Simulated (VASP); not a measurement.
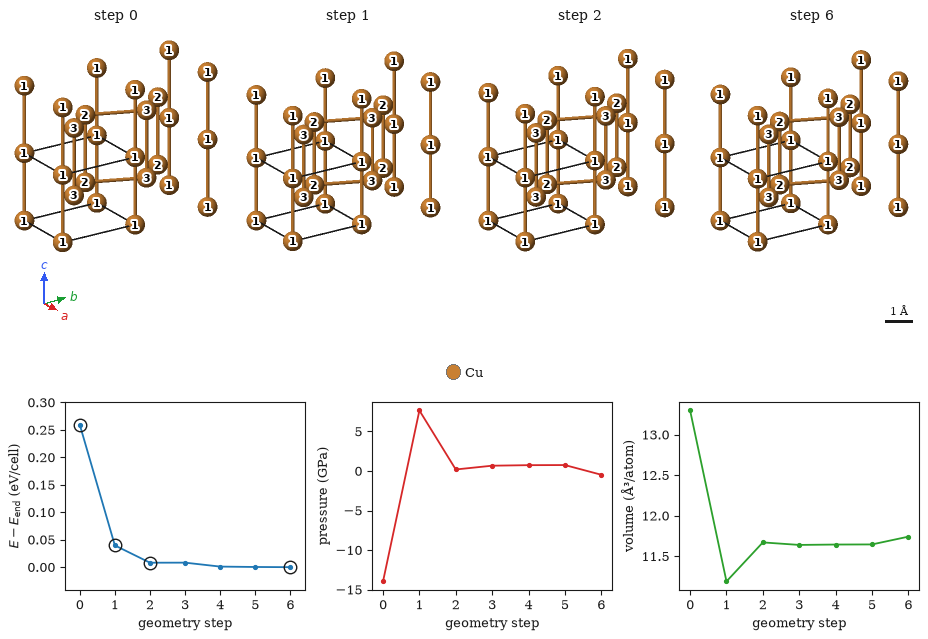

Frames of a relaxation of solid Cu (a generated structure, set up in P6/mmm), marked on the history of the run. A ball-and-stick model of the cell of the calculation, repeated 1 × 2 × 2 with one cell outlined, seen slightly off an axis.

The run lets cell and atoms move.

Theory: VASP, Kohn-Sham DFT of a periodic cell, r2SCAN, VASP PAW PBE potentials, recommended.

Input
```
ALGO = Normal
EDIFF = 1E-6
EDIFFG = -0.04
ENCUT = 600
IBRION = 2
ISIF = 3
ISMEAR = 0
ISTART = 1
LASPH = T
LCHARG = F
LMIXTAU = T
LREAL = F
LWAVE = F
METAGGA = R2SCAN
NELM = 100
NSW = 90
PREC = Accurate
SIGMA = 0.1
```

Run as
```bash
cat potpaw_PBE.64/Cu/POTCAR > POTCAR
cp INCAR.step1 INCAR
mpirun -np 1 vasp_std > vasp.out
cp INCAR.step2 INCAR
mpirun -np 1 vasp_std > vasp.out
```

**What happens along the run?**

The atoms keep their places relative to the cell (all moves are under 0.005 Å). The volume changes by −11.7 %, with a = b 4.220 → 4.101 Å (−2.8 %), c 2.587 → 2.418 Å (−6.5 %). Some distances before and after: Cu1–Cu1 2.587 → 2.418 Å, Cu2–Cu3 2.436 → 2.368 Å. The space group stays P6/mmm (No. 191). After 6 geometry steps the energy has fallen by 0.260 eV per cell of the calculation. All forces vanish by symmetry, so only the cell relaxes. The pressure goes from −13.96 to −0.47 GPa. The volume changes by over a tenth within one run on a fixed set of plane waves, so the end point should be relaxed again from the new cell. From step 0 to 1: volume −15.9 %, energy −0.220 eV per cell of the calculation. From step 1 to 2: volume +4.3 %, energy −31.5 meV per cell of the calculation. From step 2 to 6: volume +0.6 %, energy −8.1 meV per cell of the calculation.

Limits of the set-up: the k-point mesh may be coarse for a cell with partly filled bands.

Cost: the r2SCAN cell relaxation behind this (3 atoms in its input) took 4.4 min of wall time on one MPI rank of Intel Xeon 6975P-C (Granite Rapids). The host was shared with other jobs, which can slow a run.
